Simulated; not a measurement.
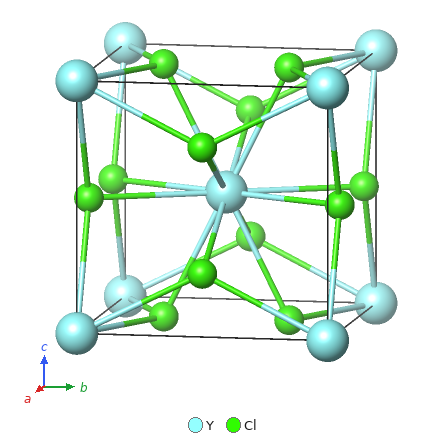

An orthographic ball-and-stick view of the structure, slightly off an axis. The conventional unit cell is drawn as a box. Cell: a = 5.54 Å, b = 5.54 Å, c = 5.54 Å, α = 90.00°, β = 90.00°, γ = 90.00°.

The initial geometry was a structure type filled with these elements by a generator (whether the compound takes this form wasn't checked). Earlier steps of the study may have refined or changed the cell and positions. It was the input of a calculation with the program.

### Give a description of the structure.

The material is YCl3. It is primitive cubic, space group Pm-3n (No. 223). Among the common structure types it is Cr₃Si (A15) type. Counting shared atoms by their share gives 2 Y, 6 Cl, or 8 atoms. About every Y there are twelve Cl at about 3.1 Å. Cl sits among four Y in a distorted tetrahedral arrangement at about 3.1 Å. The bonds build a three-dimensional framework.

Calculation details: unnamed code, DFT PBE, scalar-relativistic, plane waves, PAW; a kinetic-energy cutoff of 420 eV, 6×6×6 k-mesh, Gaussian smearing of 0.02 eV, no spin polarisation.

### Predict the gap.

A semiconductor at this level, with a gap of 1.40 eV, indirect.

### How are the electrons shared out in a Bader analysis?

Y +2.17 e; Cl -0.72 e.

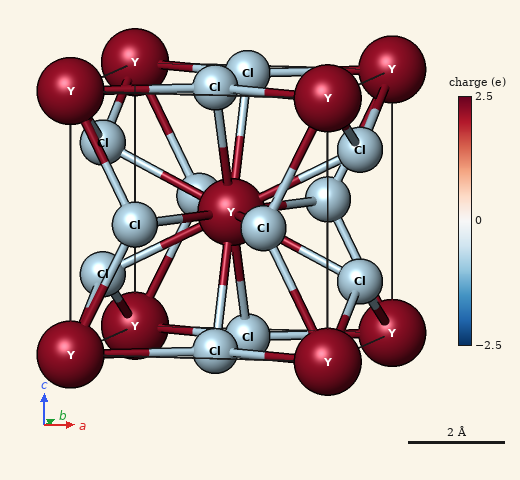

The atoms coloured by those charges. The run's cell of 8 atoms is drawn.

### Is the structure relaxed at this level of theory?

Yes. All forces vanish to within 0.01 eV/Å. The pressure is 0.0 GPa, close to zero.

Run time: the PBE single point behind this (8 atoms in its input) took 48 s of wall time on one thread of Intel Xeon 6975P-C (Granite Rapids), with a peak memory of 0.68 GiB. Launch command: `dft run input.yaml --threads 1 --pin off --max-ram 2048MiB --backend cpu --events-out ev --progress --plain --runs-dir out`. The host was shared with other jobs. The program was a development build.
